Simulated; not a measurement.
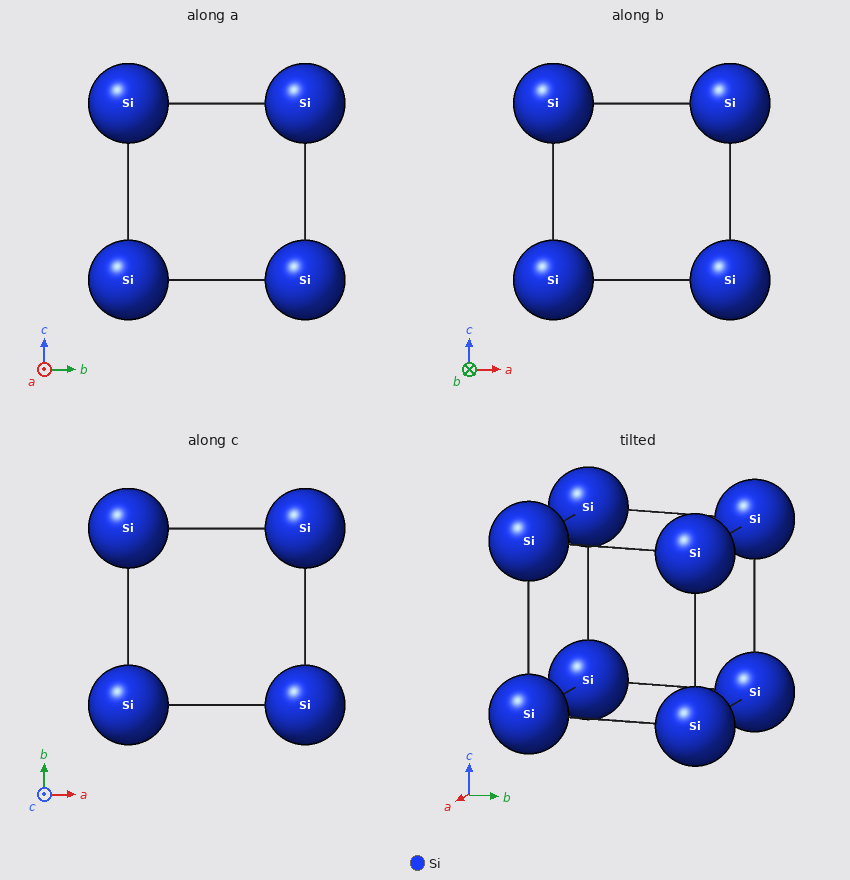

Spheres-only representation of a periodic structure, projected along the a axis, along the b axis, along the c axis and slightly off an axis. The conventional unit cell is outlined; an atom on or near a face, edge or corner is repeated at each equivalent position.

Lattice parameters: a = 2.5324 Å, b = 2.5324 Å, c = 2.5324 Å, α = 90.000°, β = 90.000°, γ = 90.000°.

Question: Reconstruct the structure as a CIF with its space group and independent sites.

Answer:
```cif
data_structure
_symmetry_space_group_name_H-M 'P m -3 m'
_symmetry_Int_Tables_number 221
_cell_length_a 2.5324
_cell_length_b 2.5324
_cell_length_c 2.5324
_cell_angle_alpha 90.000
_cell_angle_beta 90.000
_cell_angle_gamma 90.000
_cell_volume 16.24
loop_
_atom_site_label
_atom_site_type_symbol
_atom_site_symmetry_multiplicity
_atom_site_Wyckoff_symbol
_atom_site_fract_x
_atom_site_fract_y
_atom_site_fract_z
_atom_site_occupancy
Si1 Si 1 a 0.0000 0.0000 0.0000 1
```

Its origin is a structure type filled with this element by a generator (whether the element takes this form wasn't checked). The geometry was optimised with the program, DFT PBE, scalar-relativistic, plane waves, PAW.

Cost: the PBE cell relaxation behind this took 99 s of wall time on one thread of Arm Neoverse V1, with a peak memory of 0.53 GiB. Launch command: `dft run input.yaml --threads 1 --pin off --max-ram 2560MiB --backend cpu --events-out ev --progress --plain --runs-dir out`. The host was shared, so the time is rough. The program was a development build.
